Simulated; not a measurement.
# Two runs on BaSrO₂

System: BaSrO₂ (P4/mmm, 4 atoms in the cell).
Method of run A: DFT, PBE, plane waves, PAW, no spin polarisation.

The structure was built on a prototype by a generator; it need not be a known phase. The geometry comes from this level: PBE. Text and figures count atoms from 1; the logs count them from 0 in places.

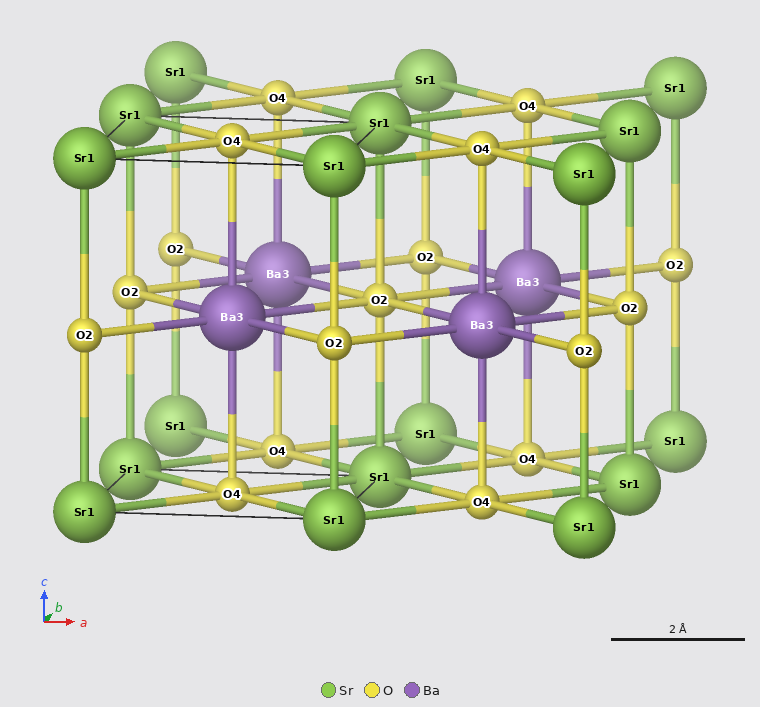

Figure 1. The structure as given in the input (ball-and-stick view of the cell of the calculation, repeated 2 × 2 × 1, seen slightly off an axis; atoms are numbered from 1 in the order of the input).

The input, run A:
```yaml
crystal:
  lattice:
    - [3.8219840101, 0.0, 0.0]
    - [0.0, 3.8219840101, 0.0]
    - [0.0, 0.0, 5.3989964472]
  atoms:
    - { symbol: Sr, position: [0.0, 0.0, 0.0] }
    - { symbol: O, position: [0.0, 0.0, 0.5] }
    - { symbol: Ba, position: [0.5, 0.5, 0.5] }
    - { symbol: O, position: [0.5, 0.5, 0.0] }
kpoints:
  mp_grid: { grid: [6, 6, 4] }
hamiltonian:
  xc: pbe
scf:
  occupations: { method: fixed }
  n_extra_bands: 5
output:
  forces: true
  stress: true
  eigenvalues: true
```

Launched with:
```bash
dft run input.yaml --threads 2 --pin off --max-ram 2764MiB --backend cpu --events-out ev --progress --plain --runs-dir out
```

Hardware: 2 threads of Arm Neoverse V1, 24 GiB of memory available, shared host.

Output, shortened to warnings, some set-up lines, iterations and results (run A):
```
Basis set: ecut = 420 eV, 1523 PW (Γ), exchange–correlation on 54×54×80 points (8 copies of the dense FFT grid, shifted against one another)
Symmetry: 16 space group operations
k-points: 30 of 144
Initial density: superposition of atomic densities (neutral atoms: chi_scale 0, normalization atom), corrected by the library's trained network
[...]
SCF iter   1: F=—  HF=-10633.995643 eV  |F-HF|=—  |Δ(HF+E_count)|=         —  Δρ=1.22e-3  dr2=2.35e-3  ethr=1.77e-3  ⟨swp⟩=5.4  Hψ=3043  notcnv=0  defer=66
SCF iter   2: F=—  HF=-10633.995626 eV  |F-HF|=—  |Δ(HF+E_count)|=   1.76e-5  Δρ=7.88e-4  dr2=5.94e-4  ethr=7.35e-6  ⟨swp⟩=2.9  Hψ=1453  notcnv=0  defer=90
SCF iter   3: F=—  HF=-10633.995625 eV  |F-HF|=—  |Δ(HF+E_count)|=   5.24e-7  Δρ=4.13e-4  dr2=2.35e-4  ethr=1.86e-6  ⟨swp⟩=2.2  Hψ=956  notcnv=0  defer=90
SCF iter   4: F=—  HF=-10633.995599 eV  |F-HF|=—  |Δ(HF+E_count)|=   2.59e-5  Δρ=1.08e-4  dr2=2.99e-5  ethr=7.33e-7  ⟨swp⟩=2.5  Hψ=873  notcnv=0  defer=90
SCF iter   5: F=—  HF=-10633.995536 eV  |F-HF|=—  |Δ(HF+E_count)|=   6.35e-5  Δρ=5.30e-5  dr2=2.12e-6  ethr=9.34e-8  ⟨swp⟩=2.6  Hψ=1036  notcnv=0  defer=60
SCF iter   6: F=—  HF=-10633.995538 eV  |F-HF|=—  |Δ(HF+E_count)|=   2.05e-6  Δρ=3.71e-5  dr2=8.84e-7  ethr=6.63e-9  ⟨swp⟩=2.0  Hψ=999  notcnv=0  defer=62
SCF iter   7: F=-10633.995538 eV  HF=-10633.995538 eV  |F-HF|=8.30e-9  |Δ(HF+E_count)|=   1.26e-7  Δρ=6.17e-6  dr2=2.86e-8  ethr=3.13e-10  ⟨swp⟩=12.1  Hψ=5001  notcnv=0
SCF 1 converged in 7 iterations: F = -10633.995538 eV  dr2 = 2.86e-8
SCF converged after 7 iterations
Free energy (F): -10633.995538 eV
Harris-Foulkes:  -10633.995538 eV  (|F-HF|=8.30e-9)
Internal energy: -10633.995538 eV  (E = F + TS)
E sigma→0 (E₀):  -10633.995538 eV
Fermi energy:    8.293443 eV
--- Per-component energies (eV) ---
  E_band       = -85.217430
  E_kinetic    = 765.995032
  E_local      = -1463.828226  (includes V_loc(G=0)·N_el)
  E_nonlocal   = 354.982450
  E_hartree    = 447.569293
  E_xc         = -492.746650
  E_vxc        = -490.865630  (∫ρ·V_xc dr)
  E_paw        = -8235.672688  (= ΣΔE_a)
  E_vpaw       = -146.642051  (= ΣTr[D̂ρ^β])
  E_aug_tail   = 0.004782  (compensation charges beyond the density's cutoff)
  E_ewald      = -2010.299530
  E_smearing   = -0.000000  (= −TS)
  E_closure    = 0.000000  (closes the sum)
  Σ components = -10633.995538   (vs F -10633.995538, Δ=0.00e0)
--- Forces (eV/Å), atoms counted from 1 ---
  atom   1  Sr    -0.00000000    -0.00000000     0.00000000
  atom   2  O      0.00000000     0.00000000     0.00000000
  atom   3  Ba     0.00000000    -0.00000000    -0.00000000
  atom   4  O     -0.00000000    -0.00000000    -0.00000000
  max |Σ_I F_I| component: 5.23e-29 eV/Å
--- Stress (GPa, compression-positive) ---
        0.017714       0.000000      -0.000000
        0.000000       0.017714       0.000000
       -0.000000       0.000000       0.010351
  P = ⅓ Tr σ = 0.0153 GPa (0.153 kbar)
```

For run B the input was changed thus:
```diff
-    - [3.8219840101, 0.0, 0.0]
-    - [0.0, 3.8219840101, 0.0]
-    - [0.0, 0.0, 5.3989964472]
+    - [3.7833754713, 0.0, 0.0]
+    - [0.0, 3.7833754713, 0.0]
+    - [0.0, 0.0, 5.3444574008]
```

Predict how the results change.

With the same functional and potentials, run B lies 4.5 meV per atom higher. The gap on the mesh goes from 2.29 to 2.20 eV. The pressure goes from 0.02 to 2.48 GPa. The volume per atom goes from 19.72 to 19.13 Å³. The cell is scaled evenly with the atoms at fixed fractional positions, so −ΔP/Δ ln V estimates the bulk modulus midway between the two volumes: about 81 GPa. The number of SCF iterations is the same. The plane waves at Γ go from 1523 to 1465.

Output, shortened to warnings, some set-up lines, iterations and results (run B):
```
Basis set: ecut = 420 eV, 1465 PW (Γ), exchange–correlation on 54×54×72 points (8 copies of the dense FFT grid, shifted against one another)
Symmetry: 16 space group operations
k-points: 30 of 144
Initial density: superposition of atomic densities (neutral atoms: chi_scale 0, normalization atom), corrected by the library's trained network
[...]
SCF iter   1: F=—  HF=-10633.978415 eV  |F-HF|=—  |Δ(HF+E_count)|=         —  Δρ=1.43e-3  dr2=2.97e-3  ethr=1.77e-3  ⟨swp⟩=5.4  Hψ=3076  notcnv=0  defer=67
SCF iter   2: F=—  HF=-10633.977803 eV  |F-HF|=—  |Δ(HF+E_count)|=   6.12e-4  Δρ=9.08e-4  dr2=7.46e-4  ethr=9.29e-6  ⟨swp⟩=2.9  Hψ=1425  notcnv=0  defer=90
SCF iter   3: F=—  HF=-10633.977755 eV  |F-HF|=—  |Δ(HF+E_count)|=   4.77e-5  Δρ=4.36e-4  dr2=2.67e-4  ethr=2.33e-6  ⟨swp⟩=2.1  Hψ=925  notcnv=0  defer=90
SCF iter   4: F=—  HF=-10633.977716 eV  |F-HF|=—  |Δ(HF+E_count)|=   3.95e-5  Δρ=1.17e-4  dr2=3.57e-5  ethr=8.34e-7  ⟨swp⟩=2.7  Hψ=906  notcnv=0  defer=90
SCF iter   5: F=—  HF=-10633.977614 eV  |F-HF|=—  |Δ(HF+E_count)|=   1.02e-4  Δρ=5.61e-5  dr2=2.40e-6  ethr=1.12e-7  ⟨swp⟩=2.4  Hψ=980  notcnv=0  defer=67
SCF iter   6: F=—  HF=-10633.977616 eV  |F-HF|=—  |Δ(HF+E_count)|=   1.82e-6  Δρ=3.69e-5  dr2=8.20e-7  ethr=7.50e-9  ⟨swp⟩=2.1  Hψ=1008  notcnv=0  defer=68
SCF iter   7: F=-10633.977616 eV  HF=-10633.977616 eV  |F-HF|=1.31e-9  |Δ(HF+E_count)|=   9.81e-8  Δρ=7.40e-6  dr2=4.04e-8  ethr=3.13e-10  ⟨swp⟩=12.2  Hψ=5030  notcnv=0
SCF 1 converged in 7 iterations: F = -10633.977616 eV  dr2 = 4.04e-8
SCF converged after 7 iterations
Free energy (F): -10633.977616 eV
Harris-Foulkes:  -10633.977616 eV  (|F-HF|=1.31e-9)
Internal energy: -10633.977616 eV  (E = F + TS)
E sigma→0 (E₀):  -10633.977616 eV
Fermi energy:    8.705898 eV
--- Per-component energies (eV) ---
  E_band       = -73.211634
  E_kinetic    = 768.127642
  E_local      = -1436.540711  (includes V_loc(G=0)·N_el)
  E_nonlocal   = 355.239507
  E_hartree    = 439.309864
  E_xc         = -493.424728
  E_vxc        = -491.790153  (∫ρ·V_xc dr)
  E_paw        = -8235.879794  (= ΣΔE_a)
  E_vpaw       = -146.869356  (= ΣTr[D̂ρ^β])
  E_aug_tail   = 0.004813  (compensation charges beyond the density's cutoff)
  E_ewald      = -2030.814208
  E_smearing   = -0.000000  (= −TS)
  E_closure    = -0.000000  (closes the sum)
  Σ components = -10633.977616   (vs F -10633.977616, Δ=0.00e0)
--- Forces (eV/Å), atoms counted from 1 ---
  atom   1  Sr    -0.00000000     0.00000000     0.00000000
  atom   2  O     -0.00000000     0.00000000     0.00000000
  atom   3  Ba     0.00000000     0.00000000     0.00000000
  atom   4  O      0.00000000     0.00000000     0.00000000
  max |Σ_I F_I| component: 2.76e-29 eV/Å
--- Stress (GPa, compression-positive) ---
        2.475358       0.000000       0.000000
        0.000000       2.475358       0.000000
        0.000000       0.000000       2.478840
  P = ⅓ Tr σ = 2.4765 GPa (24.765 kbar)
```

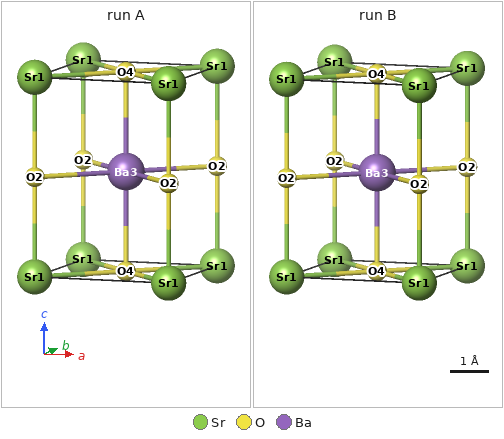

Figure 2. The two input geometries at one scale (ball-and-stick view of the cell of the calculation, seen slightly off an axis). No atom moves by more than 0.005 Å relative to the cell. The drawn cell changes as follows: a = b 3.822 → 3.783 Å (−1.0 %), c 5.399 → 5.344 Å (−1.0 %); the volume changes by −3.0 %. Among the contacts that change: Sr1–O4 2.703 → 2.675 Å, O2–Ba3 2.703 → 2.675 Å, Ba3–O4 2.699 → 2.672 Å, Sr1–O2 2.699 → 2.672 Å.

The two runs side by side:

| quantity | run A | run B |
| --- | --- | --- |
| outcome | converged | converged |
| free energy per atom (eV) | −2658.4989 | −2658.4944 |
| gap on the mesh (eV) | 2.29 | 2.20 |
| pressure (GPa) | 0.02 | 2.48 |
| volume per atom (Å³) | 19.72 | 19.13 |
| largest force (eV/Å) | 0.000 | 0.000 |
| SCF iterations | 7 | 7 |
| irreducible k-points | 30 | 30 |
| plane waves at Γ | 1523 | 1465 |
| wall time (shared host) | 1.9 s | 1.8 s |
